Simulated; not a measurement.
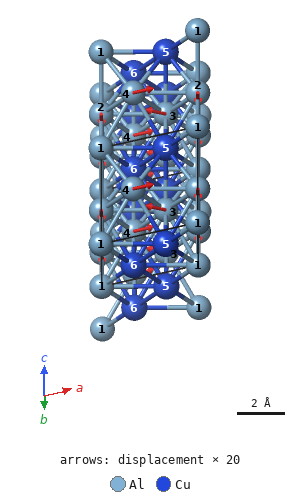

A relaxation of a crystal of Al2Cu (a generated structure, set up in P-62m) (coarse preliminary run). The starting structure is drawn; red arrows show the displacements (the part carried along by the change of the cell is left out), magnified 20 times.

A ball-and-stick model of the cell of the calculation, repeated 1 × 2 × 2 with one cell outlined, seen from a free direction.

All numbers below come from an electronic-structure code, DFT PBE, scalar-relativistic, plane waves, PAW.

Input
```yaml
crystal:
  lattice:
    - [4.78317943, 0.0, 0.0]
    - [-2.39158971, 4.14235489, 0.0]
    - [0.0, 0.0, 4.44306574]
  atoms:
    - { symbol: Al, position: [0.0, 0.0, 0.0] }
    - { symbol: Al, position: [0.0, 0.33333333, 0.5] }
    - { symbol: Al, position: [0.66666667, 0.66666667, 0.5] }
    - { symbol: Al, position: [0.33333333, 0.0, 0.5] }
    - { symbol: Cu, position: [0.66666667, 0.33333333, 0.0] }
    - { symbol: Cu, position: [0.33333333, 0.66666667, 0.0] }
basis:
  ecutwfc: 420
kpoints:
  mp_grid: { grid: [6, 6, 4] }
hamiltonian:
  xc: pbe
scf:
  occupations: { method: gaussian, width: 0.1 }
  lower_state_search: "off"
output:
  forces: true
  stress: true
  eigenvalues: true
relax:
  adjacent_minimum: "off"
  f_tol: 0.04
  max_steps: 70
  cell: { stress_tol: 0.4 }
```

Launched with:
```bash
dft run input.yaml --threads 1 --pin off --max-ram 2560MiB --backend cpu --events-out ev --progress --plain --runs-dir out
```

Atoms of which element are displaced furthest, and by how much?

Aluminium: up to 0.052 Å, against 0.000 Å for copper.

What happened in the run?

After 2 accepted moves (3 points after the start) the energy has fallen by 7.5 meV per atom. Largest force component: 0.47 eV/Å at the start, 0.011 eV/Å at the end. The pressure goes from 0.64 to −0.02 GPa. The SCF was repeated once at an unchanged geometry on a basis and grid sized afresh for the cell, which shifted the energy by 0.1 meV per atom at most. The largest moves relative to the cell, 0.052 Å, are those of Al2, Al3 and Al4. Al4 goes along +a. Cu stays in place. The volume changes by +0.6 %, with a = b 4.783 → 4.818 Å (+0.7 %), c 4.443 → 4.405 Å (−0.9 %). Some distances before and after: Al2–Al3 2.762 → 2.873 Å, Al2–Al3 (another image) 2.762 → 2.737 Å, Al2–Cu5 2.734 → 2.711 Å, Al1–Al2 2.734 → 2.757 Å. The space group stays P-62m (No. 189). The run took 49 s on 1 thread of Intel(R) Xeon(R) Processor @ 2.50GHz (Skylake/Cascade Lake), on a shared host, peak memory 0.37 GiB.
